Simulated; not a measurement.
System: HfMgN2, space group R-3m, 4 atoms in the primitive cell, relaxed with r2SCAN; a = 3.181 Å, c = 15.351 Å (hexagonal axes). Starting point: PBE, built-in PAW set, no spin polarisation, no spin-orbit coupling, 6×6×6 k mesh, 420 eV cutoff, fixed occupations. Many-body step: G0W0 with empty bands 72, screening cutoff 80 eV and frequency treatment contour deformation.

In PBE the smallest gap over these k points is 1.18 eV, with direct gaps of 2.32 eV at F, 3.24 eV at L and 3.46 eV at Γ.

Question: What does G0W0 give?

Answer: Over the k points that were corrected, the smallest gap goes from 1.18 eV in PBE (Γ to F) to 1.74 eV in G0W0 (Γ to F), a change of +0.56 eV (+48 %). Counted from the valence top, the lowest empty level moves by +0.56 eV at F, +0.80 eV at L and +0.85 eV at Γ; over the 15 points that were corrected the shifts run from +0.56 to +0.88 eV: a spread of 0.32 eV on a mean of 0.76 eV, so one scissor shift doesn't describe this level. Only two empty levels a point were corrected, so a higher one could drop under them. The top filled level also moves against the valence top, by −0.17 eV at F. Down to 1.9 eV under the top, the filled levels drop by about 0.11 eV more for each eV of depth, so the valence band is stretched by about 11 %.

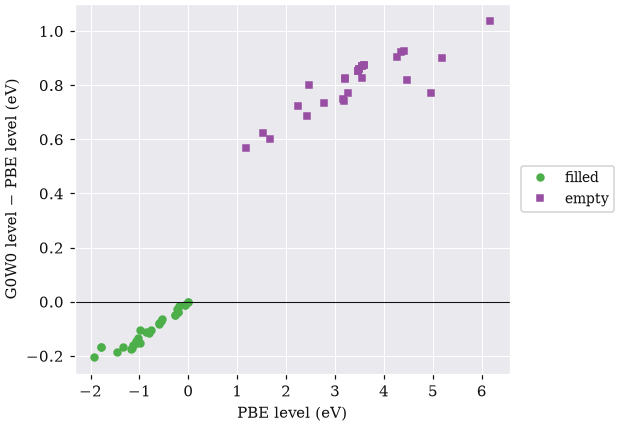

Change of each level from PBE to G0W0 against its PBE energy, both sets counted from their own valence top.

| k point | PBE direct gap (eV) | G0W0 direct gap (eV) |
| --- | --- | --- |
| F | 2.32 | 3.06 |
| L | 3.24 | 4.15 |
| Γ | 3.46 | 4.31 |

Spin-orbit coupling is left out, which matters for Hf. The k mesh is thin for GW. The cell was built by a generator and needn't be a form met in nature. Bands, cutoffs and mesh are finite, so these values aren't at the basis limit.

The run behind this (4 atoms in its input) needed 3 min (wall time) on 2 threads of Arm Neoverse V2, with a peak memory of 0.42 GiB. The command was `dft run input.yaml --threads 2 --pin off --max-ram 3686MiB --backend cpu --events-out ev --progress --plain --runs-dir out`. The host was shared, and the program was a development build.
